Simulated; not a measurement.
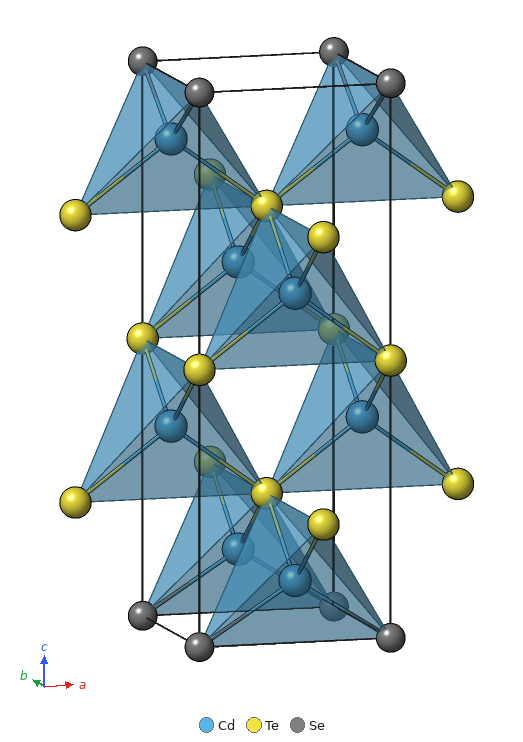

This polyhedral model is shown slightly off an axis. The lines enclose the conventional unit cell; boundary atoms appear with their images. A few atoms beyond the faces are included.

Cd₄Te₃Se, space group P-4m2 (No. 115), a = 4.611 Å, b = 4.611 Å, c = 12.992 Å, α = 90.00°, β = 90.00°, γ = 90.00°. The structure was taken from a structure type filled with these elements by a generator (whether the compound takes this form wasn't checked). Earlier steps of the study may have refined or changed the cell and positions. A calculation with the program used it as input.

This one geometry was computed with an electronic-structure code (DFT, plane waves, PAW) at three levels of theory: r2SCAN, PBE and LDA.

Q: Which level gives the highest pressure at this volume, and what does that say about its equilibrium volume?

A: Highest: PBE (0.0 GPa), which points to the largest equilibrium volume. Lowest, with the smallest volume: LDA (-3.7 GPa). Levels within 0.5 GPa of each other can't be told apart.

Q: How does the band gap change with the level of theory?

A: LDA: a gap of 0.23 eV, direct; PBE: a gap of 0.48 eV, direct; r2SCAN: a gap of 0.96 eV, direct.

Q: Collect the results in a table.

A:
| level | cutoff (eV) | k-mesh of the run's cell | gap (eV) | pressure (GPa) |
| --- | --- | --- | --- | --- |
| r2SCAN | 500 | 8×8×4 | 0.96 | -1.1 |
| PBE | 420 | 8×8×4 | 0.48 | 0.0 |
| LDA | 420 | 8×8×4 | 0.23 | -3.7 |

Gaps are taken on the k-mesh, the band path or extra points of each run.

Wall time of the runs with 8 atoms in the input: LDA single point, 6.7 min; PBE single point, 6.9 min; r2SCAN single point, 11 min. They ran on one thread of Intel Xeon Platinum 8488C (Sapphire Rapids). Launch command: `dft run input.yaml --threads 1 --pin off --max-ram 2560MiB --backend cpu --events-out ev --progress --plain --runs-dir out`. Each time covers all that its run computed. The hosts were shared with other jobs. The program was a development build.
